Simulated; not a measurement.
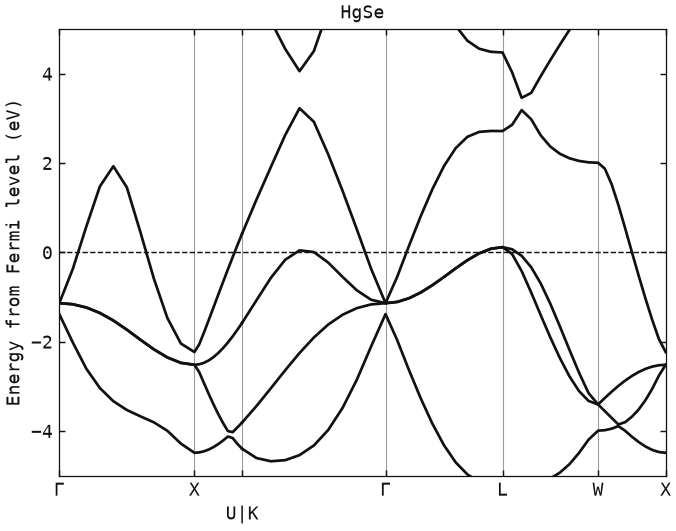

Band structure of HgSe, space group Fm-3m, 2 atoms in the cell, rocksalt type. Method: DFT, PBE, plane waves, PAW, no spin polarisation, 8×8×8 k mesh, 420 eV cutoff, Fermi-Dirac smearing of 0.02 eV. Energies are counted from the Fermi level.

A metal: 3 bands cross the Fermi level along this path. Bands cross the Fermi level on every line of the path.

Spin-orbit coupling is left out, which matters for Hg.

Run time: the PBE band structure behind this (2 atoms in its input) took 3.3 s of wall time on 2 threads of Arm Neoverse N1. The host was shared with other jobs. The program was a development build.
